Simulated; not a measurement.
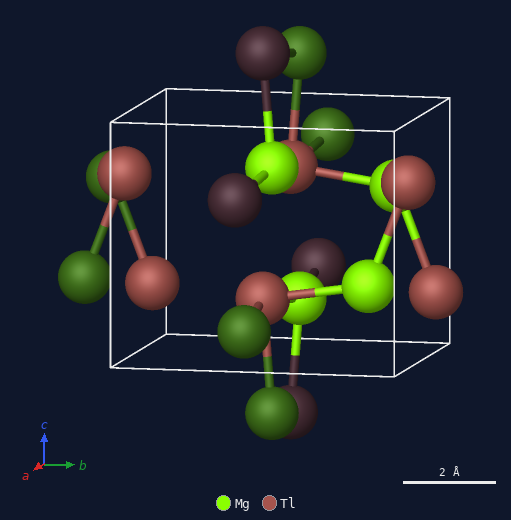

Drawn in the ball-and-stick manner and seen slightly off an axis. The parallelepiped is the simulation cell. The bonded neighbours beyond the faces are included, in fainter colours.

```yaml
crystal:
  lattice:
    - [5.41898, 0.00000, 0.00000]
    - [0.00000, 6.37342, 0.00000]
    - [0.00000, 0.00000, 5.42608]
  atoms:
    - { symbol: Mg, position: [0.25000, 0.86000, 0.67000] }
    - { symbol: Mg, position: [0.75000, 0.86000, 0.33000] }
    - { symbol: Tl, position: [0.25000, 0.48770, 0.73480] }
    - { symbol: Tl, position: [0.75000, 0.48770, 0.26520] }
    - { symbol: Tl, position: [0.25000, 0.00000, 0.24250] }
    - { symbol: Tl, position: [0.75000, 0.00000, 0.75750] }
    - { symbol: Mg, position: [0.25000, 0.52000, 0.20000] }
    - { symbol: Mg, position: [0.75000, 0.52000, 0.80000] }
```

Theory: DFT, PAW plane waves, PBE. Numerical settings: 420 eV cutoff, Brillouin-zone sampling on a 6×6×6 mesh, Fermi-Dirac smearing of 0.1 eV, no spin polarisation. The pressure of the cell is 13 GPa.

> Predict the Bader charges.

Mg +1.35 e; Tl -1.52 to -1.17 e.

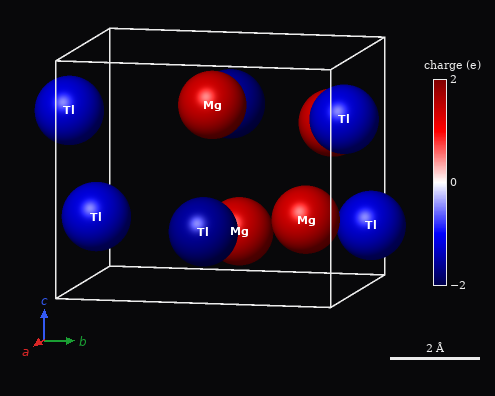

The atoms coloured by those charges.

The model is a generated cell, made by putting these elements into a known structure type (the compound may or may not exist in this form); its atoms and cell weren't optimised. It was the input of a calculation with the program.

At this level of theory the cell isn't at rest (compressed, at 13 GPa and force components up to 3.4 eV/Å), so its distances can differ from those at equilibrium, the more so the softer the solid.

The run behind this (8 atoms in its input) took 2.1 min of wall time on one thread (processor not recorded). The program was a development build.
